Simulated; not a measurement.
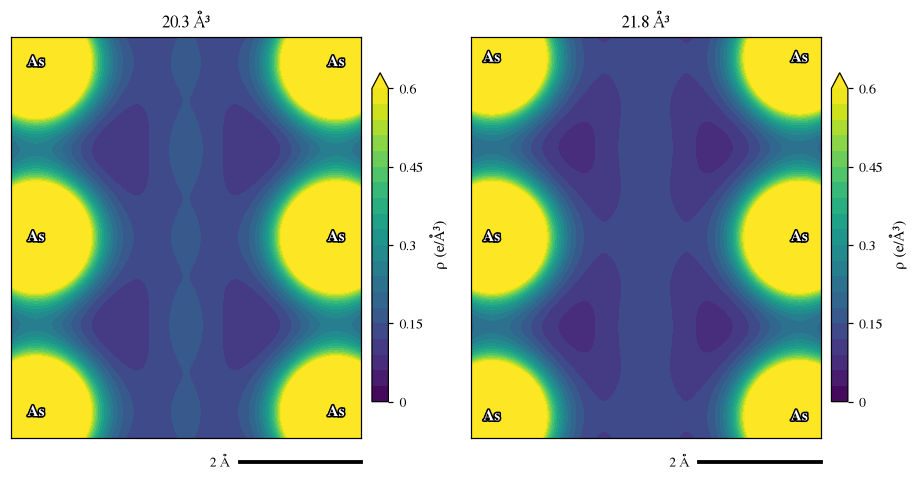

As. The valence pseudo-density of cells scaled evenly to different volumes (given per atom above each panel), on the (100) plane of each (indices in the axes of the cell below), at one length scale and on one colour scale.

A generated structure, not necessarily the stable one; computed without spin polarisation.

Computed with DFT, revPBE, plane waves (420 eV) with PAW, scalar-relativistic.

The density is the valence pseudo-density of a PAW calculation; it isn't the true density close to the nuclei.

The largest cell:

```
As
1.0
     5.06178    0.00000    0.00000
    -2.53089    4.38363    0.00000
     0.00000    0.00000    2.95131
As
3
Direct
  0.00000 0.00000 0.00000
  0.33333 0.66667 0.50000
  0.66667 0.33333 0.50000
```

| volume (Å³/atom) | As–As contact in the plane (Å) | ρ at its midpoint (e/Å³) | pressure (GPa) | 
| --- | --- | --- | --- |
| 20.27 | 2.879 | 0.258 | −2.6 | 
| 21.05 | 2.916 | ? | ? | 
| 21.83 | 2.951 | 0.230 | −6.6 | 

### What values belong in the row with question marks?

Over the known rows ln ρ falls by 1.60 per Å of As–As distance (the line through the two), which gives 0.243 e/Å³ at 2.916 Å; the calculation gives 0.243 e/Å³. For the pressure, a straight line in volume between the neighbouring rows gives −4.6 GPa; the calculation gives −4.8.

Run times: 3 timed runs behind this (revPBE equation of state; inputs of 3 atoms) needed 5.4 to 6.5 s of wall time each, on 2 threads (processor not recorded). The program was a development build.
